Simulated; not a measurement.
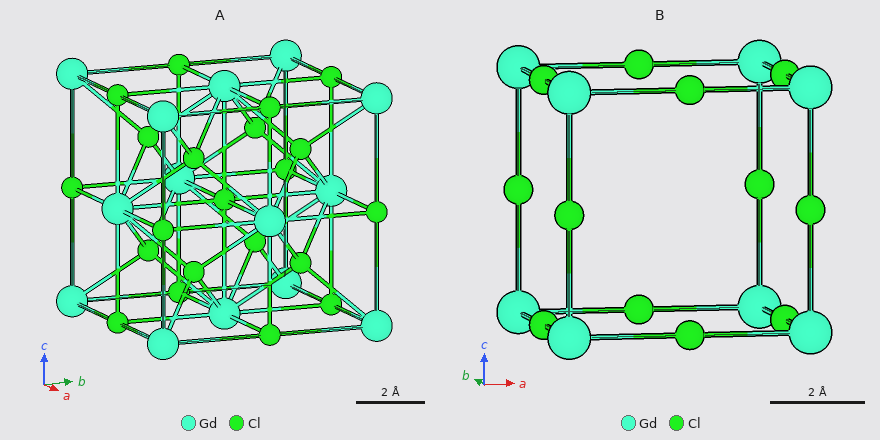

Two structures of GdCl3, each relaxed to rest (conventional cells in solid outline, small ones repeated, not to one scale). Method: DFT PBEsol, scalar-relativistic, plane waves, PAW, with collinear spins.

Identify the two structures.

A: D0₃ (BiF₃ or Fe₃Al type), Fm-3m. B: ReO₃ type, Pm-3m.

Which structure is more stable?

B is lower, by 361 meV/atom at this level of theory (energies at zero smearing). Volumes: A 20.0, B 36.9 Å³/atom.

One or both may be structure types tried for this composition rather than known phases.

Run times: of two timed runs behind this (PBEsol elastic-constant; inputs of 4 atoms), the shorter took 48 s of wall time and the longer 97 s, on 4 threads (processor not recorded). The program was a development build.
